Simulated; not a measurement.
## Mending a single-point calculation on ZnO

System: ZnO (F-43m, 2 atoms in the cell).
Method of the first run: DFT, r2SCAN, plane waves, PAW.

The structure was built on a prototype by a generator. The geometry comes from this level: r2SCAN. Text and figures count atoms from 1; the logs count them from 0 in places.

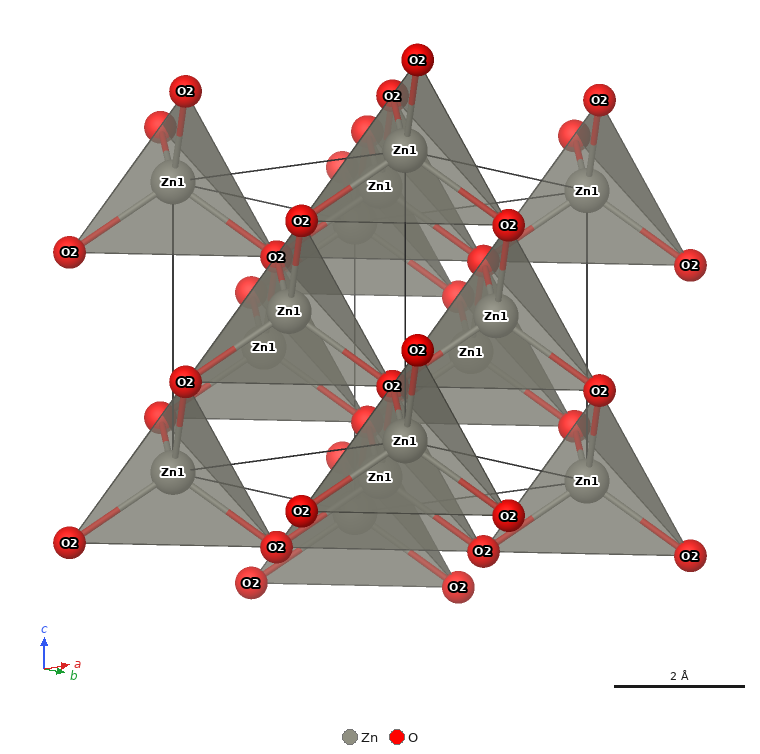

**Figure 1.** The structure (polyhedral view of the cell 4 times as large as that of the calculation, set on its symmetry axes, seen at an oblique angle; polyhedra are completed across the faces of the cell; atoms are numbered from 1 in the order of the input).

Input file, the first run:
```yaml
crystal:
  lattice:
    - [0.0, 2.2763938208, 2.2763938208]
    - [2.2763938208, 0.0, 2.2763938208]
    - [2.2763938208, 2.2763938208, 0.0]
  atoms:
    - { symbol: Zn, position: [0.0, 0.0, 0.0] }
    - { symbol: O, position: [0.25, 0.25, 0.25] }
kpoints:
  mp_grid: { grid: [0, 4, 4] }
hamiltonian:
  xc: r2scan
scf:
  occupations: { method: fixed }
  n_extra_bands: 4
output:
  forces: true
  stress: true
  eigenvalues: true
```

Command:
```bash
dft run input.yaml --threads 4 --pin off --max-ram 3686MiB --backend cpu --events-out ev --progress --plain --runs-dir out
```

Hardware: 4 CPU threads, shared host.

Output (the first run):
```
Error: invalid value for `kpoints.mp_grid.grid`: each dimension must be in 1..=255
```

### Diagnose this run and give a change of the input that cures it.

Some settings of this run were drawn to be unusual or wrong. The program refused the input: “invalid value for `kpoints.mp_grid.grid`: each dimension must be in 1..=255”

A run of the same system that converges differs from this input as follows (lines with − go, lines with + come):
```diff
-  mp_grid: { grid: [0, 4, 4] }
+  mp_grid: { grid: [6, 6, 6] }
```

Output, shortened to warnings, some set-up lines, iterations and results (the second run):
```
Basis set: ecut = 500 eV, 609 PW (Γ), exchange–correlation on 96×96×96 points (64 copies of the dense FFT grid, shifted against one another)
Symmetry: 24 space group operations
k-points: 16 of 216 (time reversal used)
Initial density: superposition of atomic densities (neutral atoms: chi_scale 0, normalization atom), corrected by the library's trained network
[...]
SCF iter   1: F=—  HF=-3894.896850 eV  |F-HF|=—  |Δ(HF+E_count)|=         —  Δρ=2.02e-2  dr2=4.77e-2  dr2_τ=5.03e-2  ethr=1.77e-3  ⟨swp⟩=5.3  Hψ=1069  notcnv=0  defer=30
SCF iter   2: F=—  HF=-3894.909423 eV  |F-HF|=—  |Δ(HF+E_count)|=   1.26e-2  Δρ=4.32e-3  dr2=2.95e-3  dr2_τ=3.90e-4  ethr=2.65e-4  ⟨swp⟩=2.3  Hψ=502  notcnv=0  defer=30
SCF iter   3: F=—  HF=-3894.907156 eV  |F-HF|=—  |Δ(HF+E_count)|=   2.27e-3  Δρ=4.04e-3  dr2=1.37e-3  dr2_τ=8.96e-5  ethr=1.64e-5  ⟨swp⟩=2.5  Hψ=379  notcnv=0  defer=30
SCF iter   4: F=—  HF=-3894.907311 eV  |F-HF|=—  |Δ(HF+E_count)|=   1.55e-4  Δρ=1.67e-3  dr2=5.82e-4  dr2_τ=6.86e-5  ethr=7.60e-6  ⟨swp⟩=2.9  Hψ=382  notcnv=0  defer=30
SCF iter   5: F=—  HF=-3894.907183 eV  |F-HF|=—  |Δ(HF+E_count)|=   1.28e-4  Δρ=1.31e-4  dr2=4.14e-6  dr2_τ=6.43e-7  ethr=3.23e-6  ⟨swp⟩=2.2  Hψ=325  notcnv=0  defer=30
SCF iter   6: F=—  HF=-3894.907183 eV  |F-HF|=—  |Δ(HF+E_count)|=   7.65e-7  Δρ=9.97e-5  dr2=1.88e-6  dr2_τ=1.41e-7  ethr=2.30e-8  ⟨swp⟩=2.0  Hψ=353  notcnv=0
SCF iter   7: F=—  HF=-3894.907182 eV  |F-HF|=—  |Δ(HF+E_count)|=   2.65e-7  Δρ=4.94e-5  dr2=4.69e-7  dr2_τ=1.02e-8  ethr=1.05e-8  ⟨swp⟩=1.0  Hψ=208  notcnv=0
SCF iter   8: F=-3894.907182 eV  HF=-3894.907182 eV  |F-HF|=1.90e-8  |Δ(HF+E_count)|=   9.18e-8  Δρ=1.15e-5  dr2=2.58e-8  dr2_τ=5.43e-10  ethr=5.56e-10  ⟨swp⟩=4.3  Hψ=996  …
SCF 1 converged in 8 iterations: F = -3894.907182 eV  dr2 = 2.58e-8
SCF converged after 8 iterations
Free energy (F): -3894.907182 eV
Harris-Foulkes:  -3894.907182 eV  (|F-HF|=1.90e-8)
Internal energy: -3894.907182 eV  (E = F + TS)
E sigma→0 (E₀):  -3894.907182 eV
Fermi energy:    6.984528 eV
--- Per-component energies (eV) ---
  E_band       = 24.826403
  E_kinetic    = 306.363325
  E_local      = -1997.598791  (includes V_loc(G=0)·N_el)
  E_nonlocal   = 671.151288
  E_hartree    = 823.871317
  E_xc         = -196.388818
  E_vxc        = -157.897504  (∫ρ·V_xc dr)
  E_paw        = -2014.374443  (= ΣΔE_a)
  E_vpaw       = -454.510889  (= ΣTr[D̂ρ^β])
  E_aug_tail   = 0.000968  (compensation charges beyond the density's cutoff)
  E_vtau       = 9.579083  (kinetic-family band-sum trace: ∫τ·v_τ [+ j·A + Jᵃ·Aᵃ] dr)
  E_ewald      = -1487.717468
  E_core_change = -0.214560  (= ΣΔE_core)
  E_smearing   = -0.000000  (= −TS)
  E_closure    = -0.000000  (closes the sum)
  Σ components = -3894.907182   (vs F -3894.907182, Δ=0.00e0)
--- Forces (eV/Å), atoms counted from 1 ---
  atom   1  Zn     0.00000000    -0.00000000     0.00000000
  atom   2  O      0.00000000    -0.00000000    -0.00000000
  max |Σ_I F_I| component: 2.13e-16 eV/Å
--- Stress (GPa, compression-positive) ---
       -0.009412      -0.000000      -0.000000
       -0.000000      -0.009412       0.000000
       -0.000000       0.000000      -0.009412
  P = ⅓ Tr σ = -0.0094 GPa (-0.094 kbar)
```

The two runs side by side:

```csv
quantity,the first run,the second run
outcome,refused,converged
free energy per atom (eV),–,−1947.4536
gap on the mesh (eV),–,1.13
pressure (GPa),–,−0.01
volume per atom (Å³),–,11.80
largest force (eV/Å),–,0.000
SCF iterations,–,8
irreducible k-points,–,16
plane waves at Γ,–,609
```
